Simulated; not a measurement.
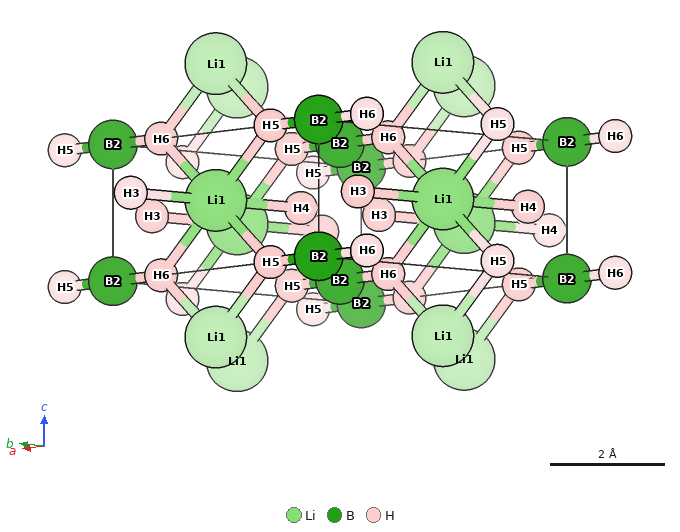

*The structure as given in the input (ball-and-stick view of the cell 2 times as large as that of the calculation, set on its symmetry axes, seen at an oblique angle; neighbours outside the cell are drawn fainter; atoms are numbered from 1 in the order of the input).*

# Run report: LiBH₄, band-structure calculation

The run: band-structure calculation of LiBH₄ (6 atoms in the cell). Method and program: DFT PBE, scalar-relativistic, plane waves, PAW, no spin polarisation.

The structure was made by a generator, so it may or may not be a known phase. Figures and captions count atoms from 1; the log counts them from 0 in places.

### Output
```
scf.n_extra_bands = 15 over 5 filled bands (N_el = 10.0): the run solves 20 bands
Engine: dft, aarch64-unknown-linux-gnu
Pseudopotentials: kind: paw
Pseudopotential: Li, paw, valence charge 3, recommended cutoff 420 eV (normal), Li.paw
Pseudopotential: B, paw, valence charge 3, recommended cutoff 420 eV (normal), B.paw
Pseudopotential: H, paw, valence charge 1, recommended cutoff 420 eV (normal), H.paw
Functional definition: PBE
  parameter kappa = 0.804
  parameter beta = 0.06672455060314922
  exchange = pbe_x(kappa = kappa, mu = beta*pi^2/3)
  correlation = pbe_c(beta = beta)
Crystal: 6 atoms, lattice volume = 38.366 Å³
Basis set: ecut = 420 eV, 749 PW (Γ), exchange–correlation on 54×54×36 points (8 copies of the dense FFT grid, shifted against one another)
Bands: 20, of which v1, the nominal top of the filled ones, is band 5 counted from 1 (4 counted from 0)
Symmetry: 8 space group operations
Space group: Cmmm (ITA 65), of the structure as read, at distance tolerance 3.4e-5 Å
k-points: 248 of 1400
Non-local potential: Li, projectors of the file, l = 0: 3, l = 1: 2, l = 2: 1
Non-local potential: B, projectors of the file, l = 0: 2, l = 1: 2, l = 2: 1
Non-local potential: H, projectors of the file, l = 0: 2, l = 1: 1
PAW form: soft (Blöchl's): semilocal exchange-correlation on the pseudo side does not see the compensation charge
PAW one-centre angular grid: Li, 110 points (default); XC on 64 Gauss nodes
PAW one-centre angular grid: B, 110 points (default); XC on 64 Gauss nodes
PAW one-centre angular grid: H, 110 points (default); XC on 64 Gauss nodes
Initial density: superposition of atomic densities (neutral atoms: chi_scale 0, normalization atom), corrected by the library's trained network
Initial wavefunctions: pseudopotential atomic-orbital guess
Functional: x = pbe(κ = 0.804, μ = 0.2195149727645171), c = pbe(β = 0.06672455060314922)
SCF iter   1: F=—  HF=-422.869817 eV  |F-HF|=—  |Δ(HF+E_count)|=         —  Δρ=1.16e-2  dr2=4.00e-2  ethr=1.77e-3  ⟨swp⟩=5.4  Hψ=21513  notcnv=0  defer=1040
preconditioner: auto → none  [insulator: Δε(μ)=0.599 eV  Ē_g=19.621 eV  σ=0.020 eV  W_gap=1.00  n_scr=4 (ndim 8)  ℏωp=17.0 eV  f_vac=0.000  D(μ)=0.00/eV (n_scr^D=0)  ε∞_Penn≈1.7]
SCF iter   2: F=—  HF=-422.859900 eV  |F-HF|=—  |Δ(HF+E_count)|=   9.92e-3  Δρ=3.50e-3  dr2=4.27e-3  ethr=4.00e-4  ⟨swp⟩=2.0  Hψ=8208  notcnv=0  defer=2122
SCF iter   3: F=—  HF=-422.859504 eV  |F-HF|=—  |Δ(HF+E_count)|=   3.95e-4  Δρ=1.18e-3  dr2=7.52e-4  ethr=4.27e-5  ⟨swp⟩=2.7  Hψ=5018  notcnv=0  defer=2234
SCF iter   4: F=—  HF=-422.859384 eV  |F-HF|=—  |Δ(HF+E_count)|=   1.20e-4  Δρ=3.08e-4  dr2=2.37e-5  ethr=7.52e-6  ⟨swp⟩=2.1  Hψ=3542  notcnv=0  defer=2234
SCF iter   5: F=—  HF=-422.859418 eV  |F-HF|=—  |Δ(HF+E_count)|=   3.38e-5  Δρ=4.05e-5  dr2=3.53e-7  ethr=2.37e-7  ⟨swp⟩=2.5  Hψ=3679  notcnv=0  defer=2234
SCF iter   6: F=-422.859419 eV  HF=-422.859419 eV  |F-HF|=8.81e-9  |Δ(HF+E_count)|=   6.05e-7  Δρ=5.45e-6  dr2=5.54e-9  ethr=1.00e-9  ⟨swp⟩=12.1  Hψ=29279  notcnv=0
SCF 1 converged in 6 iterations: F = -422.859419 eV  dr2 = 5.54e-9
  greatest PAW one-centre occupation: 1.000 electrons in one spin orbital (limit 2), on the Li atom at site 0 (counted from 0), in its partial waves of l = 0
```

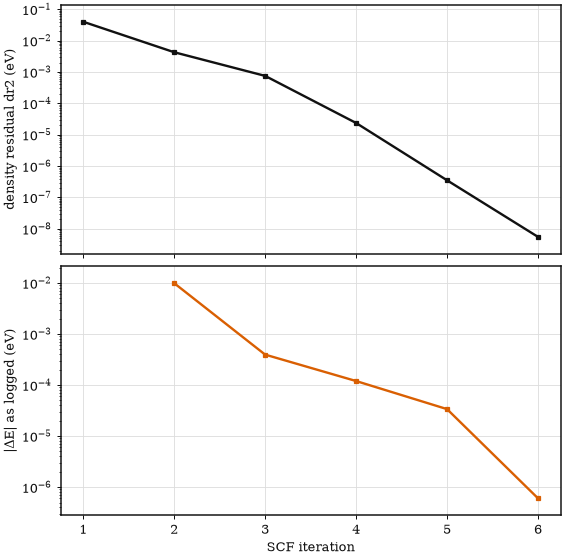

*Convergence of the self-consistent field: density residual dr2 and size of the energy change against the SCF iteration.*

The residual falls at every step.

```
NSCF: frozen V_eff on 158 k-points
NSCF: frozen V_eff on 704 k-points
SCF converged after 6 iterations
Free energy (F): -422.859419 eV
Harris-Foulkes:  -422.859419 eV  (|F-HF|=8.81e-9)
Internal energy: -422.859419 eV  (E = F + TS)
E sigma→0 (E₀):  -422.859419 eV
Fermi energy:    3.032571 eV
--- Per-component energies (eV) ---
  E_band       = -110.400084
  E_kinetic    = 124.593876
  E_local      = -216.223532  (includes V_loc(G=0)·N_el)
  E_nonlocal   = -15.804895
  E_hartree    = 56.716252
  E_xc         = -78.886501
  E_vxc        = -98.572224  (∫ρ·V_xc dr)
  E_paw        = -101.533471  (= ΣΔE_a)
  E_vpaw       = -17.820756  (= ΣTr[D̂ρ^β])
  E_aug_tail   = -0.005049  (compensation charges beyond the density's cutoff)
  E_ewald      = -191.716099
  E_smearing   = -0.000000  (= −TS)
  E_closure    = -0.000000  (closes the sum)
  Σ components = -422.859419   (vs F -422.859419, Δ=0.00e0)
--- Forces (eV/Å), atoms counted from 1 ---
  atom   1  Li    -0.00000000     0.00000000     0.00000000
  atom   2  B      0.00000000     0.00000000     0.00000000
  atom   3  H      0.00000000     0.00330962     0.00000000
  atom   4  H      0.00000000    -0.00330962     0.00000000
  atom   5  H      0.00379100     0.00000000     0.00000000
  atom   6  H     -0.00379100     0.00000000     0.00000000
  max |Σ_I F_I| component: 4.34e-19 eV/Å
--- Stress (GPa, compression-positive) ---
       -0.000944       0.000000       0.000000
        0.000000       0.016714       0.000000
        0.000000       0.000000      -0.027918
  P = ⅓ Tr σ = -0.0040 GPa (-0.040 kbar)
--- Band table (eV; the first three rows and the last of 248) ---
  k-point 0: bands = ["-43.7366", "-9.6111", "-3.4470", "-2.2768", "2.4255", "6.4310", "7.1662", "9.5027", "9.5765", "9.6441", "16.9827", "18.1278", "18.3846", "20.8123", "22.5864", "25.2616", "25.3742", "27.1558", "27.4491", "27.4959"]
  k-point 1: bands = ["-43.7331", "-9.5048", "-3.3580", "-2.1526", "2.3524", "6.3206", "7.2976", "9.3573", "9.6049", "9.6788", "16.5016", "17.4842", "18.5401", "21.0921", "21.1835", "25.0434", "25.1196", "27.2104", "28.1343", "28.5891"]
  k-point 2: bands = ["-43.7235", "-9.1867", "-3.0973", "-1.7810", "2.0378", "5.9443", "7.6917", "9.0294", "9.8819", "9.9754", "15.2759", "15.5226", "18.6156", "19.4524", "21.8770", "24.2883", "24.6098", "26.0564", "26.8335", "27.8146"]
  k-point 247: bands = ["-43.6664", "-4.3954", "-3.1039", "-1.7788", "1.5700", "3.5356", "3.8523", "7.0511", "10.0858", "14.4823", "15.6816", "15.9309", "16.0142", "17.7396", "20.9129", "22.1970", "22.7744", "22.7918", "25.0470", "25.1979"]
--- Löwdin populations: 6 sites ---
  site symbol       q [e]
     0     Li      2.2338
     1      B      3.3271
     2      H      1.0349
     3      H      1.0349
     4      H      1.1520
     5      H      1.1520
  spilling = 0.006529 (of n_electrons = 10.000000)
--- Bader charges: 6 sites ---
  site symbol  charge [e]  shift [e]
     0     Li      0.8581     0.0010
     1      B      1.2548     0.0039
     2      H     -0.4355     0.0018
     3      H     -0.4355     0.0018
     4      H     -0.6210     0.0006
     5      H     -0.6209     0.0006
  estimated error of the sums over rays = 3.1e-4 e
```

### File populations.tsv
```
# site	symbol	l	j	q
# orbitals = lowdin
# n_electrons = 10.000000
# spilling = 0.006529
0	Li	0_1S	-	1.957270
0	Li	0_2S	-	0.276504
1	B	0_2S	-	0.816719
1	B	1_2P	-	2.510370
2	H	0_1S	-	1.034876
3	H	0_1S	-	1.034876
4	H	0_1S	-	1.152050
5	H	0_1S	-	1.152050
```

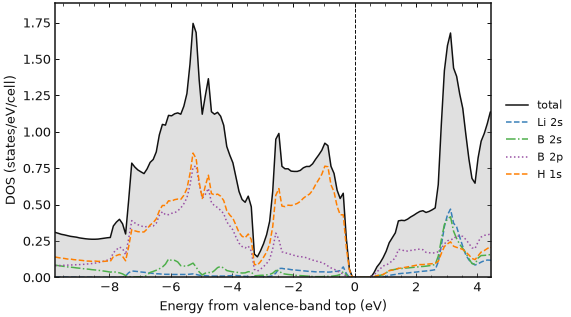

*Density of states (projected on Löwdin-orthogonalised atomic shells), with energies from the valence-band top.*

There is a gap of 0.46 eV on the k-point mesh.

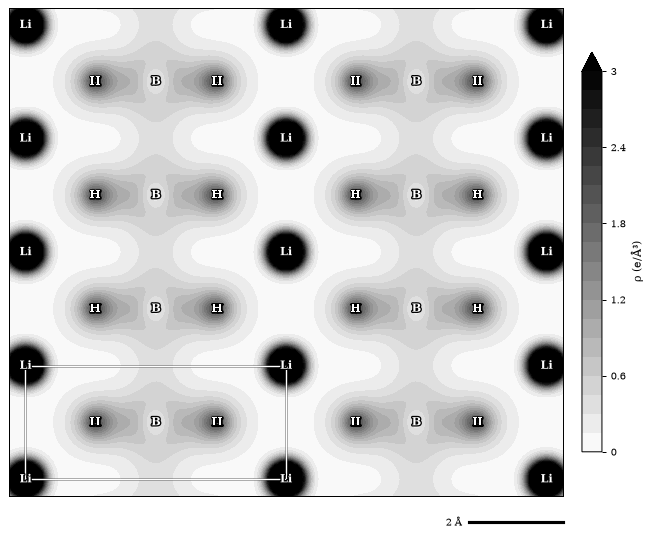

*Valence electron density on the (010) plane of the conventional cell.*

The section cuts through Li, B and H sites. B–H (1.30 Å): ρ is about 0.94 e/Å³ halfway. Li–H (1.90 Å): ρ is about 0.12 e/Å³ halfway. Away from the nuclei the density in this plane falls to 0.05 e/Å³ at its lowest. The plotted fields are those of the smooth pseudo-waves, so they aren't physical inside the PAW spheres.

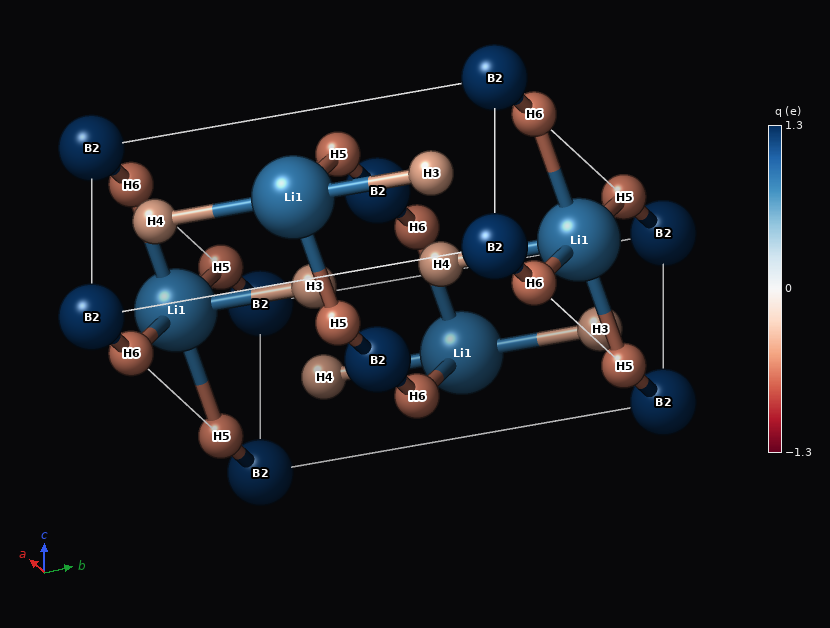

*Bader charges, as the colour of each atom (ball-and-stick view of the cell 2 times as large as that of the calculation, set on its symmetry axes, seen at an oblique angle; atoms are numbered from 1 in the order of the input).*

By element: Li +0.86, B +1.25 and H −0.62 to −0.44 e.

The run was set up as follows.

### Input
```yaml
crystal:
  lattice:
    - [2.7658691802, -2.8754980138, 0.0]
    - [2.7658691802, 2.8754980138, 0.0]
    - [0.0, 0.0, 2.4119914969]
  atoms:
    - { symbol: Li, position: [0.5, 0.5, 0.5] }
    - { symbol: B, position: [0.0, 0.0, 0.0] }
    - { symbol: H, position: [0.1574736819, 0.8425263181, 0.5] }
    - { symbol: H, position: [0.8425263181, 0.1574736819, 0.5] }
    - { symbol: H, position: [0.2343852937, 0.2343852937, 0.0] }
    - { symbol: H, position: [0.7656147063, 0.7656147063, 0.0] }
basis:
  ecutwfc: 420
kpoints:
  mp_grid: { grid: [10, 10, 14] }
  band_path:
    path:
      - [[0.0, 0.0, 0.0], [-0.5, 0.5, 0.0], [-0.4813008, 0.5186992, 0.0]]
      - [[0.4813008, 0.4813008, 0.0], [0.0, 0.0, 0.0], [0.0, 0.0, 0.5], [0.4813008, 0.4813008, 0.5]]
      - [[-0.4813008, 0.5186992, 0.5], [-0.5, 0.5, 0.5], [-0.5, 0.5, 0.0]]
      - [[0.0, 0.0, 0.0], [0.0, 0.5, 0.0], [0.0, 0.5, 0.5], [0.0, 0.0, 0.5], [-0.5, 0.5, 0.5]]
    npoints: 14
hamiltonian:
  xc: pbe
scf:
  occupations: { method: gaussian, width: 0.02 }
  n_extra_bands: 15
output:
  forces: true
  stress: true
  eigenvalues: true
  populations: true
  dos: { projected: true, de: 0.02, nscf_kmesh: { grid: [15, 15, 21] } }
  bader: true
  write_density: true
  write_potential: true
  elf: true
  volumetric_format: npy
```

Command:
```bash
dft run input.yaml --threads 1 --pin off --max-ram 2048MiB --backend cpu --events-out ev --progress --plain --runs-dir out
```

### Results in brief

| quantity | value |
| --- | --- |
| outcome | converged |
| space group (tolerance 0.01 Å) | Cmmm (65) |
| electrons treated | 10 |
| free energy | −422.8594 eV |
| Fermi energy | 3.033 eV |
| gap on the k-point mesh | 0.46 eV |
| gap on the band path | 0.43 eV |
| pressure | 0.00 GPa |
| largest force (length of the vector) | 0.004 eV/Å |
| hardware | 1 thread of Arm Neoverse V2, 24 GiB of memory available, shared host |
| wall time | 61 s |
| peak memory | 0.52 GiB |
